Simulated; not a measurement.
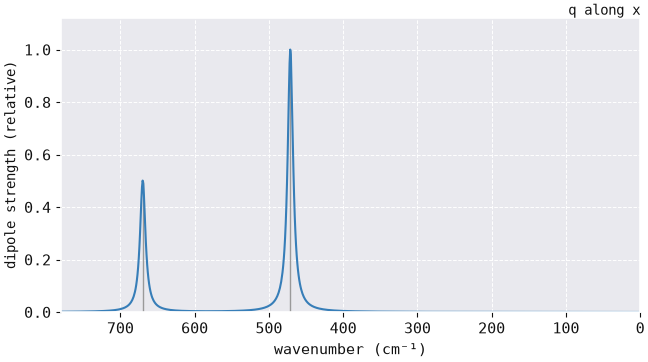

The plot gives the computed polar optical modes, transverse and longitudinal, approaching the zone centre along x for CsH, space group F-43m (No. 216) (cell built by us, not taken from a database). Lines are broadened by Lorentzians of 8.9 cm⁻¹ full width; the spectrum is scaled to its strongest line.

Starting cell:
```
Cs H
1.0
     0.00000    3.45460    3.45460
     3.45460    0.00000    3.45460
     3.45460    3.45460    0.00000
Cs H
1 1
Direct
  0.00000 0.00000 0.00000
  0.25000 0.25000 0.25000
```

Method: optical phonons of an insulator on the approach to the zone centre along x, y and z with the field of polar modes, imaginary frequencies are negative; plane waves with PAW datasets. Level: PBEsol, spin-orbit.

wave cutoff 420 eV; k mesh 6×6×6; occupations fixed; pressure −0.2 GPa.

**Which of the stronger lines are transverse and which longitudinal?**

The transverse (TO, twofold) lines lie at 471.1 and the longitudinal (LO) ones at 669.9 cm⁻¹, the same along x, y and z by the cubic symmetry.

The computed values:

```csv
at,frequency (cm⁻¹),degeneracy,dipole strength ((D/Å)²/amu)
x,471.1,2,45.8
x,669.9,1,22.9
```

Cost: the PBEsol phonon run with spin-orbit coupling behind this took 83 s on one thread of Intel Xeon Platinum 8259CL (Skylake/Cascade Lake), with a peak memory of 0.93 GiB. Command: `dft run input.yaml --threads 1 --pin off --max-ram 2560MiB --backend cpu --events-out ev --progress --plain --runs-dir out`. The host was shared, so the time is rough. The program was a development build.
